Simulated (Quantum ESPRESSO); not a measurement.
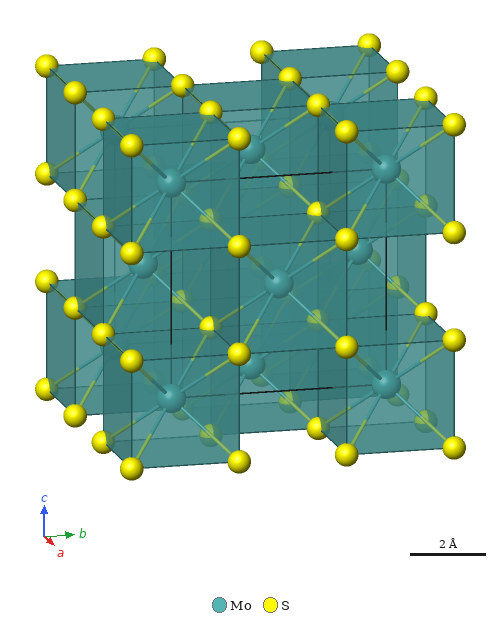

**Figure 1.** The structure as given in the input (polyhedral view of the cell 4 times as large as that of the calculation, set on its symmetry axes, seen slightly off an axis; polyhedra are completed across the faces of the cell). An atom can appear more than once, as a periodic image.

## MoS₂: single-point calculation (part 1 of 2)

System: MoS₂ (Fm-3m, 3 atoms in the cell).
Method: Kohn-Sham DFT of a periodic cell, PBEsol, DFT+U, PseudoDojo 0.4.1 SR LDA standard, spin-polarised (Quantum ESPRESSO 7.5).

The structure was built on a prototype by a generator; it need not be a known phase.

### The program's output
```
This program is part of the open-source Quantum ESPRESSO suite
     for quantum simulation of materials; please cite
         "P. Giannozzi et al., J. Phys.:Condens. Matter 21 395502 (2009);
         "P. Giannozzi et al., J. Phys.:Condens. Matter 29 465901 (2017);
         "P. Giannozzi et al., J. Chem. Phys. 152 154105 (2020);
          URL
     in publications or presentations arising from this work. More details at

     IMPORTANT: XC functional enforced from input :
     Exchange-correlation= PBESOL
                           (   1   4  10   8   0   0   0)
     Any further DFT definition will be discarded
     Please, verify this is what you really want

     Message from routine setup:
     using ibrav=0 with symmetry is DISCOURAGED, use correct ibrav instead

     K-points division:     npool     =       2
     Subspace diagonalization in iterative solution of the eigenvalue problem:
     a serial algorithm will be used

     G-vector sticks info
     --------------------
     sticks:   dense  smooth     PW     G-vecs:    dense   smooth      PW
     Sum        1417    1417    421                35053    35053    5577

     Using Slab Decomposition

     bravais-lattice index     =            0
     lattice parameter (alat)  =       8.0066  a.u.
     unit-cell volume          =     362.9367 (a.u.)^3
     number of atoms/cell      =            3
     number of atomic types    =            2
     number of electrons       =        26.00
     number of Kohn-Sham states=           23
     kinetic-energy cutoff     =      80.0000  Ry
     charge density cutoff     =     320.0000  Ry
     scf convergence threshold =      1.2E-07
     mixing beta               =       0.7000
     number of iterations used =           20  plain     mixing
     Exchange-correlation= PBESOL
                           (   1   4  10   8   0   0   0)
     Hubbard projectors: ortho-atomic
     Hubbard parameters of DFT+U (Dudarev formulation) in eV:
     U(Mo-4d) =  7.0000

     Internal variables: lda_plus_u =T, lda_plus_u_kind = 0

     Internal variables: orbital_resolved =F, hub_pot_fix =F, apply_U = F

     celldm(1)=   8.006609  celldm(2)=   0.000000  celldm(3)=   0.000000
     celldm(4)=   0.000000  celldm(5)=   0.000000  celldm(6)=   0.000000

     crystal axes: (cart. coord. in units of alat)
               a(1) = (   0.000000   0.707107   0.707107 )
               a(2) = (   0.707107   0.000000   0.707107 )
               a(3) = (   0.707107   0.707107   0.000000 )

     reciprocal axes: (cart. coord. in units 2 pi/alat)
               b(1) = ( -0.707107  0.707107  0.707107 )
               b(2) = (  0.707107 -0.707107  0.707107 )
               b(3) = (  0.707107  0.707107 -0.707107 )

     PseudoPot. # 1 for Mo read from file:
     Mo.upf
     Pseudo is Norm-conserving + core correction, Zval = 14.0
     Generated using ONCVPSP code by D. R. Hamann
     Using radial grid of 1602 points,  6 beta functions with:
                l(1) =   0
                l(2) =   0
                l(3) =   1
                l(4) =   1
                l(5) =   2
                l(6) =   2

     PseudoPot. # 2 for S  read from file:
     S.upf
     Pseudo is Norm-conserving + core correction, Zval =  6.0
     Generated using ONCVPSP code by D. R. Hamann
     Using radial grid of 1132 points,  6 beta functions with:
                l(1) =   0
                l(2) =   0
                l(3) =   1
                l(4) =   1
                l(5) =   2
                l(6) =   2

     atomic species   valence    mass     pseudopotential
     Mo               14.00    95.95000     Mo( 1.00)
     S                 6.00    32.06000     S ( 1.00)

     Starting magnetic structure
     atomic species   magnetization
     Mo              0.143
     S               0.000

     48 Sym. Ops., with inversion, found

   Cartesian axes

     site n.     atom                  positions (alat units)
         1        Mo     tau(   1) = (   0.0000000   0.0000000   0.0000000  )
         2        S      tau(   2) = (   0.3535534   0.3535534   0.3535534  )
         3        S      tau(   3) = (   1.0606602   1.0606602   1.0606602  )

     number of k points=    16  Gaussian smearing, width (Ry)=  0.0037
                       cart. coord. in units 2pi/alat
        k(    1) = (   0.0000000   0.0000000   0.0000000), wk =   0.0046296
        k(    2) = (   0.1178511   0.1178511  -0.1178511), wk =   0.0370370
        k(    3) = (   0.2357023   0.2357023  -0.2357023), wk =   0.0370370
        k(    4) = (  -0.3535534  -0.3535534   0.3535534), wk =   0.0185185
        k(    5) = (   0.2357023   0.0000000  -0.0000000), wk =   0.0277778
        k(    6) = (   0.3535534   0.1178511  -0.1178511), wk =   0.1111111
        k(    7) = (  -0.2357023  -0.4714045   0.4714045), wk =   0.1111111
        k(    8) = (  -0.1178511  -0.3535534   0.3535534), wk =   0.1111111
        k(    9) = (   0.0000000  -0.2357023   0.2357023), wk =   0.0555556
        k(   10) = (   0.4714045   0.0000000  -0.0000000), wk =   0.0277778
        k(   11) = (  -0.1178511  -0.5892557   0.5892557), wk =   0.1111111
        k(   12) = (  -0.0000000  -0.4714045   0.4714045), wk =   0.0555556
        k(   13) = (  -0.7071068   0.0000000   0.0000000), wk =   0.0138889
        k(   14) = (  -0.2357023  -0.4714045   0.7071068), wk =   0.1111111
        k(   15) = (  -0.1178511  -0.3535534   0.5892557), wk =   0.1111111
        k(   16) = (  -0.7071068   0.2357023   0.0000000), wk =   0.0555556

     Dense  grid:    35053 G-vectors     FFT dimensions: (  45,  45,  45)

     Generating pointlists ...
     new r_m :   0.2526 (alat units)  2.0225 (a.u.) for type    1
     new r_m :   0.2526 (alat units)  2.0225 (a.u.) for type    2

     Initial potential from superposition of free atoms

     starting charge      25.9988, renormalised to      26.0000

     STARTING HUBBARD OCCUPATIONS:

     =================== HUBBARD OCCUPATIONS ===================
     ------------------------ ATOM    1 ------------------------
     Tr[ns(  1)] (up, down, total) =   5.00000  0.00000  5.00000
     Atomic magnetic moment for atom   1 =   5.00000
     SPIN  1
     eigenvalues:
       1.000  1.000  1.000  1.000  1.000
     eigenvectors (columns):
       1.000  0.000  0.000  0.000  0.000
       0.000  1.000  0.000  0.000  0.000
       0.000  0.000  1.000  0.000  0.000
       0.000  0.000  0.000  1.000  0.000
       0.000  0.000  0.000  0.000  1.000
     occupation matrix ns (before diag.):
       1.000  0.000  0.000  0.000  0.000
       0.000  1.000  0.000  0.000  0.000
       0.000  0.000  1.000  0.000  0.000
       0.000  0.000  0.000  1.000  0.000
       0.000  0.000  0.000  0.000  1.000
     SPIN  2
     eigenvalues:
       0.000  0.000  0.000  0.000  0.000
     eigenvectors (columns):
       1.000  0.000  0.000  0.000  0.000
       0.000  1.000  0.000  0.000  0.000
       0.000  0.000  1.000  0.000  0.000
       0.000  0.000  0.000  1.000  0.000
       0.000  0.000  0.000  0.000  1.000
     occupation matrix ns (before diag.):
       0.000  0.000  0.000  0.000  0.000
       0.000  0.000  0.000  0.000  0.000
       0.000  0.000  0.000  0.000  0.000
       0.000  0.000  0.000  0.000  0.000
       0.000  0.000  0.000  0.000  0.000

     Number of occupied Hubbard levels =    5.0000

     Atomic wfc used for Hubbard projectors are orthogonalized

     Starting wfcs are   18 randomized atomic wfcs +    5 random wfcs

     Self-consistent Calculation

     iteration #  1     ecut=    80.00 Ry     beta= 0.70
     Davidson diagonalization with overlap
     ethr =  1.00E-02,  avg # of iterations =  5.7

     =================== HUBBARD OCCUPATIONS ===================
     ------------------------ ATOM    1 ------------------------
     Tr[ns(  1)] (up, down, total) =   3.82434  0.54819  4.37253
     Atomic magnetic moment for atom   1 =   3.27615
     SPIN  1
     eigenvalues:
       0.647  0.647  0.647  0.941  0.941
     eigenvectors (columns):
      -0.000 -0.000 -0.000  0.028 -1.000
      -0.232 -0.949 -0.215 -0.000  0.000
      -0.613 -0.029  0.790 -0.000  0.000
       0.000  0.000  0.000 -1.000 -0.028
       0.756 -0.315  0.575  0.000 -0.000
     occupation matrix ns (before diag.):
       0.941 -0.000 -0.000  0.000  0.000
      -0.000  0.647 -0.000  0.000  0.000
      -0.000 -0.000  0.647  0.000  0.000
       0.000  0.000  0.000  0.941 -0.000
       0.000  0.000  0.000 -0.000  0.647
     SPIN  2
     eigenvalues:
       0.042  0.042  0.155  0.155  0.155
     eigenvectors (columns):
       0.041  0.999  0.000  0.000 -0.000
       0.000  0.000 -0.239 -0.970 -0.040
       0.000  0.000 -0.654  0.191 -0.732
      -0.999  0.041 -0.000 -0.000  0.000
      -0.000 -0.000  0.718 -0.149 -0.680
     occupation matrix ns (before diag.):
       0.042 -0.000 -0.000  0.000  0.000
      -0.000  0.155 -0.000  0.000  0.000
      -0.000 -0.000  0.155  0.000  0.000
       0.000  0.000  0.000  0.042 -0.000
       0.000  0.000  0.000 -0.000  0.155

     Number of occupied Hubbard levels =    4.3725

     total energy              =    -184.47894463 Ry
     estimated scf accuracy    <       0.28247825 Ry

     total magnetization       =     2.14 Bohr mag/cell
     absolute magnetization    =     3.97 Bohr mag/cell

     iteration #  2     ecut=    80.00 Ry     beta= 0.70
     Davidson diagonalization with overlap
     ethr =  1.09E-03,  avg # of iterations =  2.6

     total energy              =    -184.50122574 Ry
     estimated scf accuracy    <       0.65012983 Ry

     total magnetization       =     2.66 Bohr mag/cell
     absolute magnetization    =     4.03 Bohr mag/cell

     iteration #  3     ecut=    80.00 Ry     beta= 0.70
     Davidson diagonalization with overlap
     ethr =  1.09E-03,  avg # of iterations =  1.5

     total energy              =    -184.62047496 Ry
     estimated scf accuracy    <       0.01607334 Ry

     total magnetization       =     2.14 Bohr mag/cell
     absolute magnetization    =     3.90 Bohr mag/cell

     iteration #  4     ecut=    80.00 Ry     beta= 0.70
     Davidson diagonalization with overlap
     ethr =  6.18E-05,  avg # of iterations =  3.8

     total energy              =    -184.62389446 Ry
     estimated scf accuracy    <       0.00048028 Ry

     total magnetization       =     2.14 Bohr mag/cell
     absolute magnetization    =     3.96 Bohr mag/cell

     iteration #  5     ecut=    80.00 Ry     beta= 0.70
     Davidson diagonalization with overlap
     ethr =  1.85E-06,  avg # of iterations =  6.8

     total energy              =    -184.62403222 Ry
     estimated scf accuracy    <       0.00004716 Ry

     total magnetization       =     2.14 Bohr mag/cell
     absolute magnetization    =     3.95 Bohr mag/cell

     iteration #  6     ecut=    80.00 Ry     beta= 0.70
     Davidson diagonalization with overlap
     ethr =  1.81E-07,  avg # of iterations =  1.8

     total energy              =    -184.62405900 Ry
     estimated scf accuracy    <       0.00002044 Ry

     total magnetization       =     2.14 Bohr mag/cell
     absolute magnetization    =     3.94 Bohr mag/cell

     iteration #  7     ecut=    80.00 Ry     beta= 0.70
     Davidson diagonalization with overlap
     ethr =  7.86E-08,  avg # of iterations =  1.1

     total energy              =    -184.62406500 Ry
     estimated scf accuracy    <       0.00000582 Ry

     total magnetization       =     2.14 Bohr mag/cell
     absolute magnetization    =     3.93 Bohr mag/cell

     iteration #  8     ecut=    80.00 Ry     beta= 0.70
     Davidson diagonalization with overlap
     ethr =  2.24E-08,  avg # of iterations =  1.6

     total energy              =    -184.62406848 Ry
     estimated scf accuracy    <       0.00000071 Ry

     total magnetization       =     2.14 Bohr mag/cell
     absolute magnetization    =     3.92 Bohr mag/cell

     iteration #  9     ecut=    80.00 Ry     beta= 0.70
     Davidson diagonalization with overlap
     ethr =  2.74E-09,  avg # of iterations =  2.3

     Magnetic moment per site  (integrated on atomic sphere of radius R)
     atom   1 (R=0.253)  charge= 11.1912  magn=  2.3322
     atom   2 (R=0.253)  charge=  4.6279  magn= -0.3945
     atom   3 (R=0.253)  charge=  4.6279  magn= -0.3945

     End of self-consistent calculation

     =================== HUBBARD OCCUPATIONS ===================
     ------------------------ ATOM    1 ------------------------
     Tr[ns(  1)] (up, down, total) =   3.93423  0.86103  4.79527
     Atomic magnetic moment for atom   1 =   3.07320
     SPIN  1
     eigenvalues:
       0.660  0.660  0.660  0.977  0.977
     eigenvectors (columns):
      -0.000 -0.000 -0.000  0.098 -0.995
      -0.219  0.261 -0.940 -0.000  0.000
      -0.617  0.710  0.340 -0.000  0.000
       0.000  0.000  0.000 -0.995 -0.098
       0.756  0.655  0.006  0.000 -0.000
     occupation matrix ns (before diag.):
       0.977 -0.000 -0.000  0.000  0.000
      -0.000  0.660 -0.000  0.000  0.000
      -0.000 -0.000  0.660  0.000  0.000
       0.000  0.000  0.000  0.977 -0.000
       0.000  0.000  0.000 -0.000  0.660
     SPIN  2
     eigenvalues:
       0.046  0.046  0.256  0.256  0.256
     eigenvectors (columns):
       0.100  0.995 -0.000 -0.000 -0.000
       0.000  0.000  0.215  0.108  0.971
       0.000  0.000  0.650 -0.757 -0.060
      -0.995  0.100  0.000  0.000  0.000
      -0.000 -0.000 -0.729 -0.644  0.232
     occupation matrix ns (before diag.):
       0.046 -0.000 -0.000  0.000  0.000
      -0.000  0.256 -0.000  0.000  0.000
      -0.000 -0.000  0.256  0.000  0.000
       0.000  0.000  0.000  0.046 -0.000
       0.000  0.000  0.000 -0.000  0.256
```

Timing: the PBEsol+U single point behind this (3 atoms in its input) took 23 s of wall time on 2 MPI ranks of Arm Neoverse V2. The command was `OMP_NUM_THREADS=1 mpirun -n 2 pw.x -nk 2 -in pw.in > pw.out`. The host was shared with other jobs, which can slow a run.
